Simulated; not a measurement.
## Electronic structure of Li₃As in real space

```
CELL_PARAMETERS angstrom
0.00000 -3.05386 -3.05386
0.00000 -3.05386 3.05386
-6.22987 0.00000 0.00000
ATOMIC_POSITIONS crystal
Li 0.50000 0.00000 0.75000
Li 0.00000 0.50000 0.25000
Li 0.50000 0.00000 0.25000
Li 0.00000 0.50000 0.75000
Li 0.50000 0.50000 0.00000
Li 0.00000 0.00000 0.50000
As 0.50000 0.50000 0.50000
As 0.00000 0.00000 0.00000
```

Space group I4/mmm; started from the cubic alkali pnictide (D0_3 / full Heusler) prototype, which need not be the ambient phase; changed on purpose from its base cell (uniaxial x strain +2.0%).

All numbers below come from an electronic-structure code, DFT, HSE06, plane waves, PAW.

The density is the valence pseudo-density of a PAW calculation; it isn't the true density close to the nuclei.

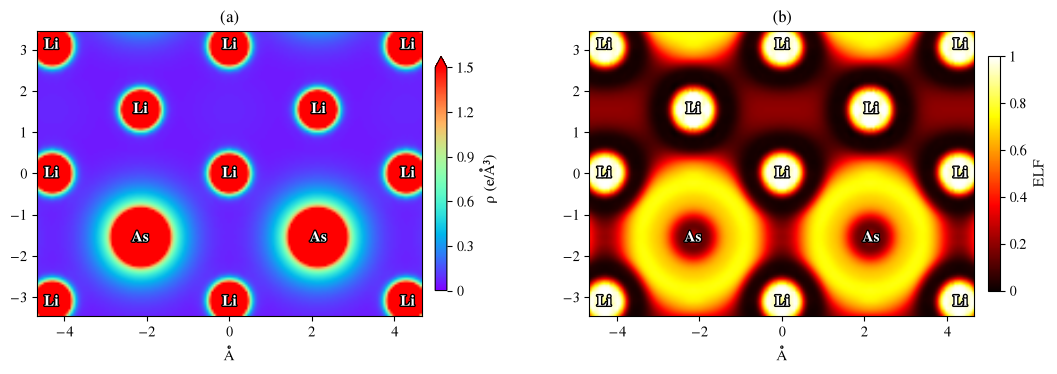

Figure 1. (a) valence pseudo-density; (b) ELF on the (100) plane of the conventional cell.

### What does the map show?

The section cuts through Li and As sites.
Li–As (2.66 Å): ρ at the midpoint is about 0.24 e/Å³; the ELF peaks at about 0.75 in the valence shell of As, 1.3 Å from its nucleus, and is about 0.75 at the midpoint.
Between the atoms the lowest density in this plane is 0.05 e/Å³.
The features right at Li lie inside the PAW spheres, where the map follows smoothed inner orbitals and isn't to be read closely.

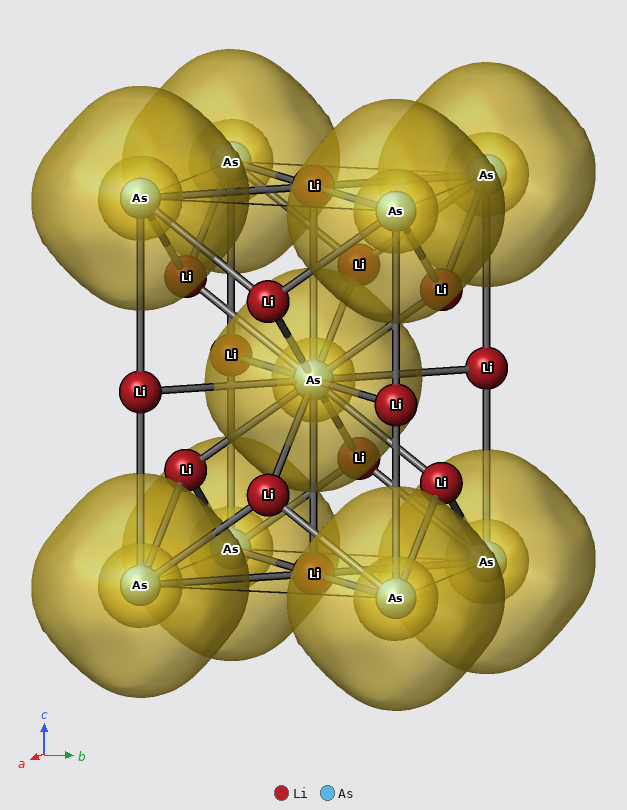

Figure 2. Isosurface of the electron localisation function at 0.55 (yellow), seen slightly off an axis. Core shells and regions of very low density are left out. Sticks mark near contacts.

### Identify the bonds, lone pairs and shells in this picture.

The surface consists of two regions wrapped around As (the valence shell of each), counted in one cell of 8 atoms. Any copies at cell faces, edges or corners count once.


 Li–As (3.05 Å): the ELF peaks at about 0.75 in the valence shell of As, 1.3 Å from its nucleus, and is about 0.75 at the midpoint.

### Does the calculation make it a metal, or give it a gap?

It is gapped, with a Kohn–Sham gap of 1.7 eV at the computed k-points (the band edges may lie off the mesh, which would make the gap smaller).

The HSE06 single point behind this (4 atoms in its input) took 82 s of wall time on 4 threads of AMD EPYC 7R43 (Zen 3), with a peak memory of 1.8 GiB. Launch command: `dft run input.yaml --threads 4 --pin off --max-ram 4608MiB --backend cpu --events-out ev --progress --plain --runs-dir out`. The host was shared, and the program was a development build.
